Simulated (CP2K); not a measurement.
# Single-point calculation of ZnSnN2

- system: ZnSnN2 (P-4m2, 4 atoms in the cell)
- method: with the settings of its input (CP2K 2026.2)

The structure was built on a prototype by a generator; it need not be a known phase. The geometry comes from this level: r2SCAN.

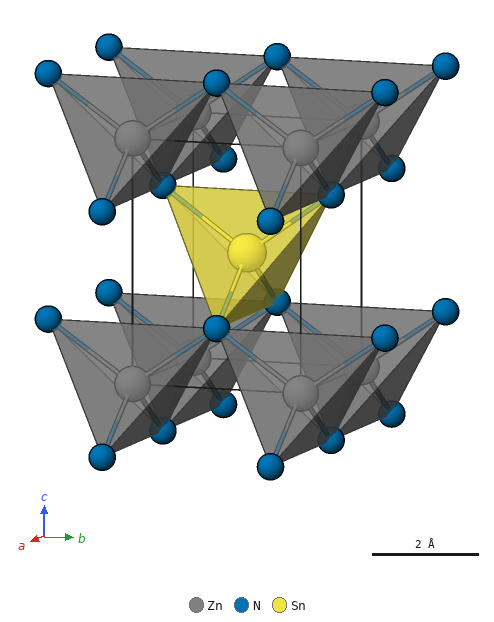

Fig. 1: The structure as given in the input (polyhedral view of the cell of the calculation, seen slightly off an axis; polyhedra are completed across the faces of the cell). An atom can appear more than once, as a periodic image.

Outcome

```json
{"quantity": "outcome", "value": "refused by the program"}
{"quantity": "space group (tolerance 0.01 Å)", "value": "P-4m2 (115)"}
{"quantity": "hardware", "value": "2 threads of Arm Neoverse V2, 24 GiB of memory available, shared host"}
```

What went wrong

Some settings of this run were drawn to be unusual or wrong. The program refused the input.

Input
```
&GLOBAL
 PROJECT run
 RUN_TYPE ENERGY_FORCE
 PRINT_LEVEL LOW
&END GLOBAL
&FORCE_EVAL
 METHOD QS
 STRESS_TENSOR ANALYTICAL
 &DFT
  BASIS_SET_FILE_NAME BASIS_MOLOPT
  POTENTIAL_FILE_NAME GTH_POTENTIALS
  &QS
   EXTRAPOLATION USE_GUESS
  &END QS
  &MGRID
   CUTOFF 500
   REL_CUTOFF 50
  &END MGRID
  &XC
   &XC_FUNCTIONAL PBE
   &END XC_FUNCTIONAL
  &END XC
  &KPOINTS
   SCHEME MONKHORST-PACK 5 5 5
   SYMMETRY F
   FULL_GRID F
  &END KPOINTS
  &SCF
   ADDED_MOS 10
   EPS_SCF 1e-6
   MAX_SCF 80
   &DIAGONALIZATION
   &END DIAGONALIZATION
   &MIXING
    METHOD BROYDEN_MIXING
    ALPHA 0.3
   &END MIXING
   &SMEAR
    METHOD FERMI_DIRAC
    ELECTRONIC_TEMPERATURE [K] 232
   &END SMEAR
   &PRINT
    &ITERATION_INFO
    &END ITERATION_INFO
   &END PRINT
  &END SCF
  &PRINT
   &BAND_STRUCTURE
    FILE_NAME bands.bs
    ADDED_MOS 6
    &KPOINT_SET
     UNITS B_VECTOR
     SPECIAL_POINT 0.00000000 0.00000000 0.00000000
     NPOINTS 0
    &END KPOINT_SET
    &KPOINT_SET
     UNITS B_VECTOR
     SPECIAL_POINT 0.00000000 0.50000000 0.00000000
     NPOINTS 0
    &END KPOINT_SET
    &KPOINT_SET
     UNITS B_VECTOR
     SPECIAL_POINT 0.50000000 0.50000000 0.00000000
     NPOINTS 0
    &END KPOINT_SET
    &KPOINT_SET
     UNITS B_VECTOR
     SPECIAL_POINT 0.00000000 0.00000000 0.50000000
     NPOINTS 0
    &END KPOINT_SET
    &KPOINT_SET
     UNITS B_VECTOR
     SPECIAL_POINT 0.00000000 0.50000000 0.50000000
     NPOINTS 0
    &END KPOINT_SET
    &KPOINT_SET
     UNITS B_VECTOR
     SPECIAL_POINT 0.50000000 0.50000000 0.50000000
     NPOINTS 0
    &END KPOINT_SET
   &END BAND_STRUCTURE
  &END PRINT
 &END DFT
 &SUBSYS
  &CELL
   A 3.38202014 0.00000000 0.00000000
   B -0.00000000 3.38202014 0.00000000
   C 0.00000000 0.00000000 4.69964053
  &END CELL
  &COORD
   SCALED
   Zn 0.00000000 0.00000000 -0.00000000
   N -0.00000000 0.50000000 0.24484359
   Sn 0.50000000 0.50000000 0.50000000
   N 0.50000000 -0.00000000 0.75515641
  &END COORD
  &KIND Zn
   BASIS_SET TZVP-MOLOPT-SR-GTH
   POTENTIAL GTH-PBE
  &END KIND
  &KIND N
   BASIS_SET TZVP-MOLOPT-SR-GTH
   POTENTIAL GTH-PBE
  &END KIND
  &KIND Sn
   BASIS_SET TZVP-MOLOPT-SR-GTH
   POTENTIAL GTH-PBE
  &END KIND
 &END SUBSYS
 &PRINT
  &STRESS_TENSOR
  &END STRESS_TENSOR
  &FORCES
  &END FORCES
 &END PRINT
&END FORCE_EVAL
```

Launched with:
```bash
cp2k.psmp -i run.inp
```

The program's output
```
agwnd4

 CP2K| version string:                                       CP2K version 2026.2
 CP2K|            -lib tblite libvori libbqb
 CP2K| Input file name                                                   run.inp

 GLOBAL| Force Environment number                                              1
 GLOBAL| Cholesky decomposition library                                ScaLAPACK
 GLOBAL| Direct generalized diagonalization requested                          F
 GLOBAL| Matrix multiplication library                                 ScaLAPACK

 GENERATE|  Preliminary Number of Bonds generated:                             0
 GENERATE|  Achieved consistency in connectivity generation.

 *******************************************************************************
 *   ___                                                                       *
 *  /   \                                                                      *
 * [ABORT]                                                                     *
 *  \___/    The requested basis set <TZVP-MOLOPT-SR-GTH> for element <Zn> was *
 *    |               not found in the basis set files <BASIS_MOLOPT>          *
 *  O/|                                                                        *
 * /| |                                                                        *
 *******************************************************************************

 ===== Routine Calling Stack =====

            3 read_qs_kind
            2 create_qs_kind_set
            1 CP2K

Program received signal SIGABRT: Process abort signal.

Backtrace for this error:
#0  0x43ea2e76f957 in ???
#1  0x43ea4f024cac in __pthread_kill_implementation
#2  0x43ea4efcbfb7 in raise
#3  0x43ea4efb5d37 in abort
#4  0x43ea2ee42d83 in ???
#5  0x43ea2ee44297 in ???
#6  0x43ea2ed9551b in ???
#7  0x43ea2ea7c01b in ???
#8  0x43ea2ea84daf in ???
#9  0x43ea2eb57903 in ???
#10  0x43ea2ea13803 in ???
#11  0x43ea2e81546f in ???
#12  0x43ea2f0f6783 in ???
#13  0x43ea2f0f9d0b in ???
#14  0x43ea2e810db3 in ???
#15  0x43ea2e80ef13 in ???
#16  0x43ea4efb6573 in __libc_start_call_main
#17  0x43ea4efb6657 in __libc_start_main_impl
#18  0x43ea2e80f06f in ???
#19  0xffffffffffffffff in ???
```

Timing: the CP2K run behind this (4 atoms in its input) lasted 0.2 s of wall time on 2 threads of Arm Neoverse V2. The machine was shared with other jobs, which can slow a run.
